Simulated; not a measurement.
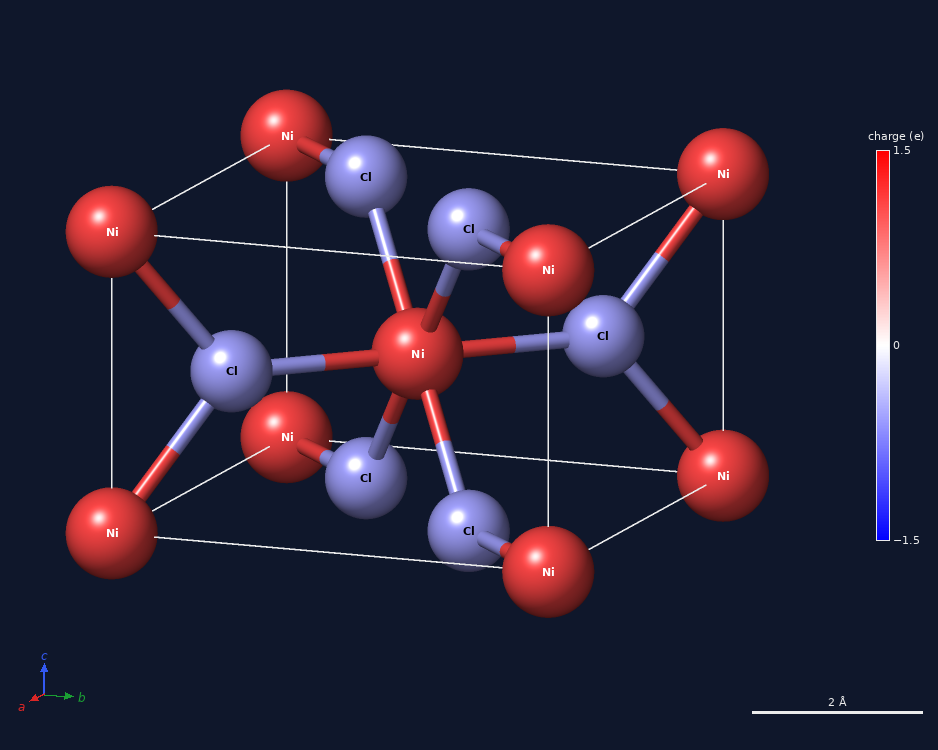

Crystal structure, ball-and-stick style, seen slightly off an axis. Lines trace the edges of the simulation cell. The atoms of this NiCl2 cell are coloured by their Bader charge.

Calculation details: DFT, PAW plane waves, PBE+U; wavefunction cutoff 420 eV, a 4×4×7 k-point grid, Fermi-Dirac smearing of 0.1 eV, U_eff = 4.76 eV on Ni d, collinear spins. The state is antiferromagnetic.

Which way does the charge move?

Most positive: Ni; most negative: Cl. Charges: about Ni +1.1 e; Cl -0.5 e.

Where the cell comes from: a generated cell, made by putting these elements into a known structure type (the compound may or may not exist in this form). No relaxation was applied. It went into a calculation with the program.

At this level of theory the cell isn't at rest (compressed, at 5 GPa), so its distances can differ from those at equilibrium, the more so the softer the solid, and its magnetic state may change on relaxation.

Run time: the run behind this (6 atoms in its input) took 48 s on one thread (processor not recorded). The program was a development build.
